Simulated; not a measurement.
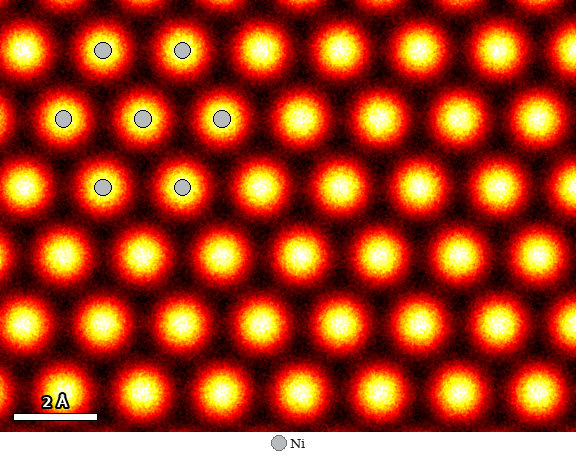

HAADF-like image of Ni (Pm-3m, No. 221) along [111]. Simulation: incoherent imaging, intensity Z^1.7 per atom, probe width 1.18 Å, thin sample. The probe carries 15 % of its weight in a tail 2.5 times as wide. Shot noise was added. Atomic positions: the geometry relaxed with DFT, RPBE, plane waves (420 eV) with PAW, scalar-relativistic; the starting structure was generated, so it need not be a known form of this composition.

Coloured dots in one corner mark the columns of the model.

> Interpret the image.

The columns repeat on a hexagonal net with a repeat of 1.92 Å (plane group p6mm). All columns are alike (Ni). The shortest distance between visible columns is 1.92 Å in projection. Along the beam the structure repeats every 4.08 Å (by the cell; the image doesn't show it).

Timing: the RPBE relaxation behind this took 14 s of wall time on 2 threads (processor not recorded). The program was a development build.
